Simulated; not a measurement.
Input

```
crystal:
  lattice:
    - [-2.1369249939, 2.1369249939, 7.5856062602]
    - [2.1369249939, -2.1369249939, 7.5856062602]
    - [2.1369249939, 2.1369249939, -7.5856062602]
  atoms:
    - { symbol: Ca, position: [0.0, 0.0, 0.0] }
    - { symbol: Ca, position: [0.75, 0.25, 0.5] }
    - { symbol: Ga, position: [0.4172952762, 0.4172952762, 0.0] }
    - { symbol: Ga, position: [0.1672952762, 0.6672952762, 0.5] }
    - { symbol: Ga, position: [0.3327047238, 0.8327047238, 0.5] }
    - { symbol: Ga, position: [0.5827047238, 0.5827047238, 0.0] }
basis:
  ecutwfc: 420
kpoints:
  mp_grid: { grid: [12, 12, 12] }
hamiltonian:
  xc: pbe
scf:
  occupations: { method: gaussian, width: 0.1 }
output:
  forces: true
  stress: true
  eigenvalues: true
  write_density: true
  write_potential: true
  elf: true
  volumetric_format: npy
relax:
  adjacent_minimum: "off"
  f_tol: 0.01
  max_steps: 80
  cell: { stress_tol: 0.05 }
```

Launched as:

```sh
dft run input.yaml --threads 1 --pin off --max-ram 2560MiB --backend cpu --events-out ev --progress --plain --runs-dir out
```

Below, planes, directions and counts refer to the conventional cell (a = 4.28 Å, b = 4.28 Å, c = 15.16 Å, α = 90.00°, β = 90.00°, γ = 90.00°).

The fields are those of the relaxed geometry.

Space group I4₁/amd; started from the anatase_141 prototype, which need not be the ambient phase.

Level of theory: DFT PBE, scalar-relativistic, plane waves, PAW.

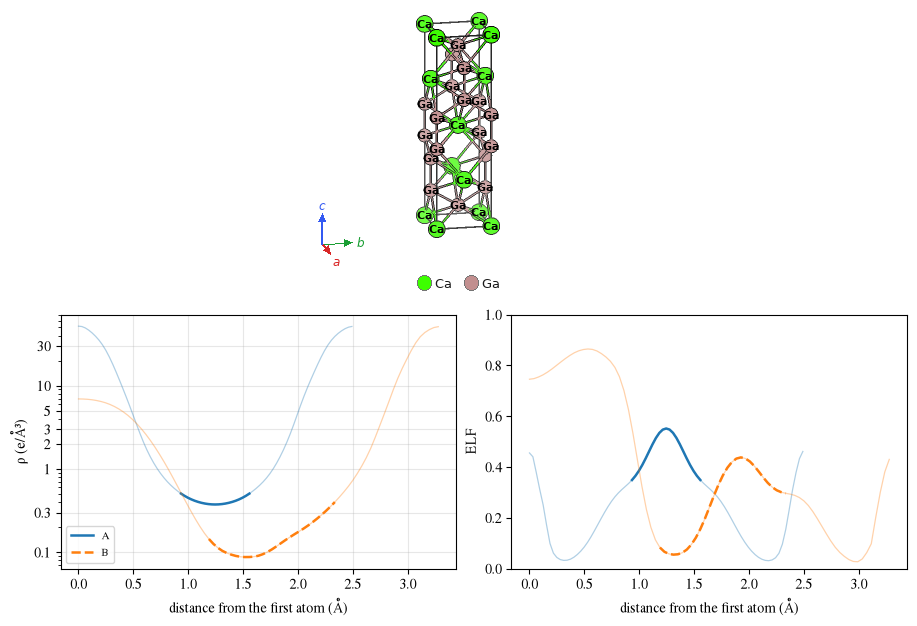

CaGa$_{2}$. Valence charge density (pseudo) and electron localisation function along straight lines between neighbouring atoms. Thin, pale parts lie inside the atomic spheres. The structure is drawn too.

The density is the valence pseudo-density of a PAW calculation; it isn't the true density close to the nuclei.

Question: Which curve belongs to which contact (Ca–Ga and Ga–Ga)? The first atom named is at distance zero.

Answer: Curve A: Ga–Ga (2.49 Å): ρ at the midpoint is about 0.37 e/Å³; the ELF reaches about 0.55 near the midpoint. Curve B: Ca–Ga (3.28 Å): ρ is about 0.09 e/Å³ halfway; the ELF is about 0.25 at the midpoint and 0.05 at its lowest between the atoms; no localised pair shows between them.

The PBE cell relaxation behind this (6 atoms in its input) needed 2.1 min of wall time on one thread of Intel Xeon 6975P-C (Granite Rapids), with a peak memory of 0.94 GiB. The host was shared with other jobs. The program was a development build.
